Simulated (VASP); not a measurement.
## MgS: 8 runs along one coordinate

System: MgS (F-43m, 2 atoms in the cell).
Method: DFT, PBE, plane waves, PAW (VASP 6.6.1).

The 8 runs differ only in the geometry, by a strain of the cell at fixed fractional positions. Against run 5, the strain is εzz = η. The structure was built on a prototype by a generator. The geometry comes from this level: r2SCAN (a point of a series of strains).

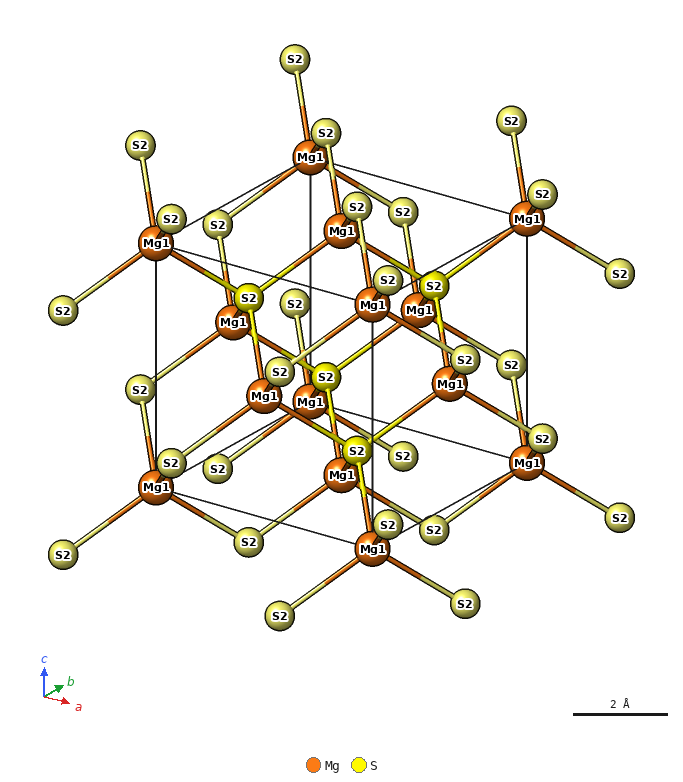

Figure 1. The structure of run 5 (ball-and-stick view of the cell 4 times as large as that of the calculation, set on its symmetry axes, seen at an oblique angle; neighbours outside the cell are drawn fainter; atoms are numbered from 1 in the order of the input). An atom can appear more than once, as a periodic image.

## INCAR of run 5
```
ENCUT = 520.000000
SIGMA = 0.020000
EDIFF = 1.00e-07
GGA = PE
PREC = Accurate
IBRION = -1
ISIF = 2
ISMEAR = -1
NBANDS = 11
NELM = 120
NSW = 0
LASPH = .TRUE.
LCHARG = .FALSE.
LWAVE = .FALSE.
LREAL = .FALSE.
```

## KPOINTS of run 5
```
KPOINTS created by Atomic Simulation Environment
0
Gamma
8 8 8
0 0 0
```

## KPOINTS_OPT of run 5
```
special points
6
Reciprocal
0.0000000000 0.0000000000 0.0000000000 1
-0.5000000000 -0.5000000000 0.0000000000 1
-0.3750000000 -0.3750000000 0.2500000000 1
-0.3750000000 0.0000000000 0.3750000000 1
0.0000000000 0.0000000000 0.5000000000 1
-0.5000000000 -0.2500000000 0.2500000000 1
```

## POSCAR of run 5
```
Mg S
 1.0000000000000000
     0.0000000000000000    2.8308768412283047    2.8308768412283047
     2.8308768412283047    0.0000000000000000    2.8308768412283047
     2.8308768412283047    2.8308768412283047    0.0000000000000000
 Mg  S
   1   1
Cartesian
  0.0000000000000000  0.0000000000000000  0.0000000000000000
  1.4154384206141524  1.4154384206141524  1.4154384206141524
```

Command:
```bash
mpirun -np 1 vasp_std
```

Lattice vectors (Å) and fractional positions of run 5:
```
   0.000000    2.830877    2.830877
   2.830877    0.000000    2.830877
   2.830877    2.830877    0.000000
Mg -0.000000  0.000000  0.000000
S   0.250000  0.250000  0.250000
```

Run 3 differs from it as follows:
```diff
-     0.0000000000000000    2.8308768412283047    2.8308768412283047
-     2.8308768412283047    0.0000000000000000    2.8308768412283047
-     2.8308768412283047    2.8308768412283047    0.0000000000000000
+     0.0000000000000000    2.8308768411999998    2.7742593044000001
+     2.8308768411999998    0.0000000000000000    2.7742593044000001
+     2.8308768411999998    2.8308768411999998    0.0000000000000000
-  1.4154384206141524  1.4154384206141524  1.4154384206141524
+  1.4154384205999999  1.4154384205999999  1.3871296522000001
```

## Results, with one run withheld

```tsv
run	strain parameter η (%)	free energy per atom, from the lowest run given (meV)	pressure (GPa)
1	−4.0000	14.67	3.52
2	−3.0000	9.62	2.83
3	−2.0000	?	?
4	−1.0000	2.71	1.54
5	0.0000	0.83	0.93
6	1.0000	0.00	0.35
7	2.0000	0.19	−0.21
8	3.0000	1.40	−0.75
```

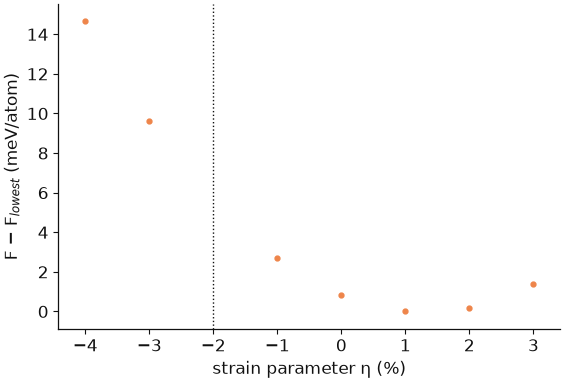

Figure 2. Free energy per atom of the runs given; the dotted line marks run 3.

What should run 3 give?

A cubic polynomial in the coordinate, fitted to the 7 runs given, misses them by under 0.01 meV per atom. With x = η + 0.2857, it reads F = 1.2634 − 1.6519 x + 0.52093 x² − 0.0016636 x³ (meV per atom). At run 3 it gives 5.63 meV per atom, and the run itself gives 5.64. The fit has its minimum at η = 1.3121 %.

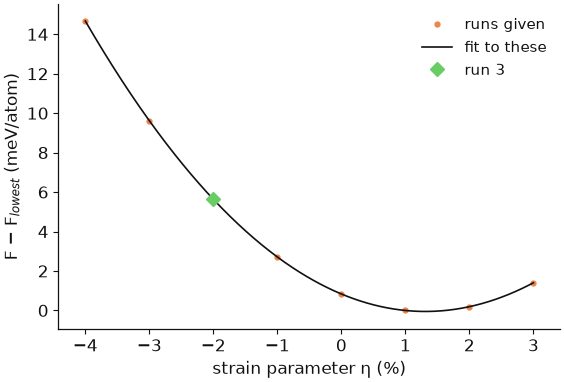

Figure 3. The fit and the withheld run.

## OSZICAR and lines of OUTCAR (run 3)
```
N       E                     dE             d eps       ncg     rms          rms(c)
DAV:   1     0.242991511074E+02    0.24299E+02   -0.33314E+03  1330   0.571E+02
DAV:   2    -0.702697908613E+01   -0.31326E+02   -0.29696E+02  1594   0.996E+01
DAV:   3    -0.895965089476E+01   -0.19327E+01   -0.19296E+01  1595   0.266E+01
DAV:   4    -0.897514249989E+01   -0.15492E-01   -0.15490E-01  1577   0.288E+00
DAV:   5    -0.897531778043E+01   -0.17528E-03   -0.17528E-03  1674   0.300E-01    0.409E+00
DAV:   6    -0.848960272562E+01    0.48572E+00   -0.11988E+00  1418   0.410E+00    0.316E+00
DAV:   7    -0.845419589042E+01    0.35407E-01   -0.27177E-01  1526   0.213E+00    0.247E+00
DAV:   8    -0.846168195746E+01   -0.74861E-02   -0.22765E-02  1442   0.913E-01    0.138E+00
DAV:   9    -0.846084599468E+01    0.83596E-03   -0.23476E-03  1490   0.242E-01    0.430E-01
DAV:  10    -0.846104605780E+01   -0.20006E-03   -0.62480E-04  1475   0.118E-01    0.892E-02
DAV:  11    -0.846105066937E+01   -0.46116E-05   -0.53671E-05  1574   0.300E-02    0.510E-02
DAV:  12    -0.846105209351E+01   -0.14241E-05   -0.62979E-06  1520   0.126E-02    0.617E-03
DAV:  13    -0.846105208832E+01    0.51899E-08   -0.26122E-07  1633   0.264E-03
   1 F= -.84610521E+01 E0= -.84610521E+01  d E =-.800389E-11
       N       E                     dE             ncg
DAV:   1     0.894888127748E+03   -0.12715E+04      132
DAV:   2     0.714353213161E+03   -0.18053E+03      164
DAV:   3     0.705214079182E+03   -0.91391E+01      165
DAV:   4     0.705142428992E+03   -0.71650E-01      163
DAV:   5     0.705141705363E+03   -0.72363E-03      170
DAV:   6     0.705141694816E+03   -0.10547E-04      164
DAV:   7     0.705141694589E+03   -0.22753E-06      180
DAV:   8     0.705141694585E+03   -0.34775E-08      148
[... from OUTCAR:]
   NELECT =       8.0000    total number of electrons
 E-fermi :   1.6201
  free  energy   TOTEN  =        -8.4610520883 eV
  energy  without entropy=       -8.4610520883  energy(sigma->0) =       -8.46105209
```

Time and hardware: 8 timed runs behind this (PBE single point; inputs of 2 atoms) took 16 to 31 s of wall time each (median 28 s), on one MPI rank of Intel Xeon Platinum 8488C. The hosts were shared with other jobs, which can slow a run.
